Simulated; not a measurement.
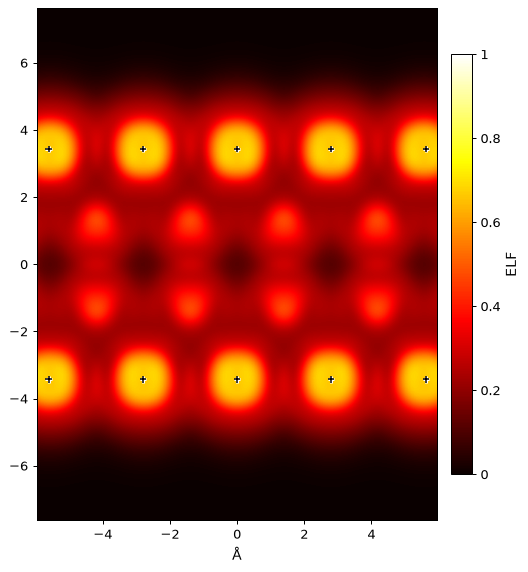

The electron localisation function on a plane through atoms (crosses mark nuclei in the plane).

Level of theory: DFT PBE, scalar-relativistic, plane waves, PAW.

Candidates:
A. Pt (slab), a = 5.62 Å, b = 5.62 Å, c = 24.88 Å, α = 90.00°, β = 90.00°, γ = 60.00°. 
B. HRu₁₂ (slab), a = 5.41 Å, b = 5.41 Å, c = 20.28 Å, α = 90.00°, β = 90.00°, γ = 60.00°. Computed without spin polarisation.
C. Cu (slab), a = 5.11 Å, b = 5.11 Å, c = 28.44 Å, α = 90.00°, β = 90.00°, γ = 60.00°. Computed without spin polarisation.

Which system is this?

Candidate A: Pt on the (100) plane of the calculation cell, a cut from vacuum to vacuum, which holds Pt. Pt–Pt (2.81 Å): the ELF is about 0.30 at the midpoint (no localised pair shows between them).

Run times: 3 timed runs behind this (PBE relaxation; inputs of 13 to 24 atoms) took 37 to 72 s of wall time each, on 4 to 8 threads of Arm Neoverse V1. The hosts were shared with other jobs. The program was a development build.
